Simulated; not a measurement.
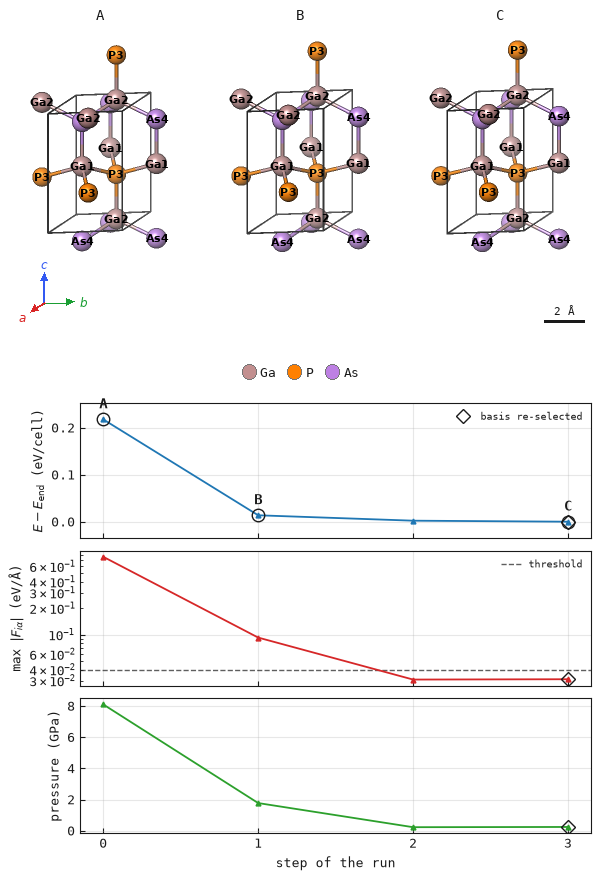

Frames of a relaxation of solid Ga2AsP (a generated structure, set up in P3m1) (coarse preliminary run), marked on the history of the run. A ball-and-stick model of the cell of the calculation, seen slightly off an axis.

All numbers below come from DFT PBE, scalar-relativistic, plane waves, PAW.

The input:
```yaml
crystal:
  lattice:
    - [3.84262971, 0.0, 0.0]
    - [-1.92131485, 3.32781494, 0.0]
    - [0.0, 0.0, 6.33443439]
  atoms:
    - { symbol: Ga, position: [0.66666667, 0.33333333, 0.50005448] }
    - { symbol: Ga, position: [0.33333333, 0.66666667, 5.448e-05] }
    - { symbol: P, position: [0.33333333, 0.66666667, 0.37394553] }
    - { symbol: As, position: [0.66666667, 0.33333333, 0.87394553] }
basis:
  ecutwfc: 420
kpoints:
  mp_grid: { grid: [6, 6, 4] }
hamiltonian:
  xc: pbe
scf:
  occupations: { method: gaussian, width: 0.1 }
  lower_state_search: "off"
output:
  forces: true
  stress: true
  eigenvalues: true
relax:
  adjacent_minimum: "off"
  f_tol: 0.04
  max_steps: 70
  cell: { stress_tol: 0.4 }
```

Command:
```bash
dft run input.yaml --threads 1 --pin off --max-ram 2560MiB --backend cpu --events-out ev --progress --plain --runs-dir out
```

Question: Describe the path.

Answer: The energy falls by 0.218 eV per cell of the calculation in 2 accepted moves (3 points after the start). The largest force component goes from 0.77 to 0.031 eV/Å. The pressure goes from 8.10 to 0.24 GPa. The SCF was repeated once at an unchanged geometry on a basis and grid sized afresh for the cell, which shifted the energy by 2.2 meV per cell of the calculation at most. Ga2 moves most relative to the cell: 0.049 Å along +c. By element the largest moves are Ga 0.049 Å, As 0.003 Å, P 0.002 Å. Cell: a = b 3.843 → 3.960 Å (+3.1 %), c 6.334 → 6.527 Å (+3.0 %). Volume +9.4 %. Some distances before and after: Ga1–As4 2.368 → 2.485 Å, Ga2–As4 2.358 → 2.448 Å, Ga1–P3 2.358 → 2.413 Å, Ga2–P3 2.368 → 2.394 Å. The space group stays P3m1 (No. 156). Energy changes below include the shifts from bases selected anew. From step 0 to 1: Ga1 moves most (0.05 Å), volume +7.1 %, energy −0.204 eV per cell of the calculation. From step 1 to 3: volume +2.2 %, energy −13.7 meV per cell of the calculation.

```json
{"step": "0", "E − E(0), meV/atom": "0.00", "largest force component, eV/Å": "0.7709", "pressure, GPa": "8.10", "volume, Å³/atom": "20.250", "note": ""}
{"step": "1", "E − E(0), meV/atom": "-51.02", "largest force component, eV/Å": "0.0926", "pressure, GPa": "1.77", "volume, Å³/atom": "21.691", "note": ""}
{"step": "2", "E − E(0), meV/atom": "-53.89", "largest force component, eV/Å": "0.0308", "pressure, GPa": "0.23", "volume, Å³/atom": "22.158", "note": ""}
{"step": "3", "E − E(0), meV/atom": "-54.43", "largest force component, eV/Å": "0.0311", "pressure, GPa": "0.24", "volume, Å³/atom": "22.158", "note": "same geometry, new basis"}
```

The PBE cell relaxation behind this (4 atoms in its input) needed 27 s of wall time on one thread of AMD EPYC 7R43 (Zen 3), with a peak memory of 0.42 GiB. The host was shared, and the program was a development build.
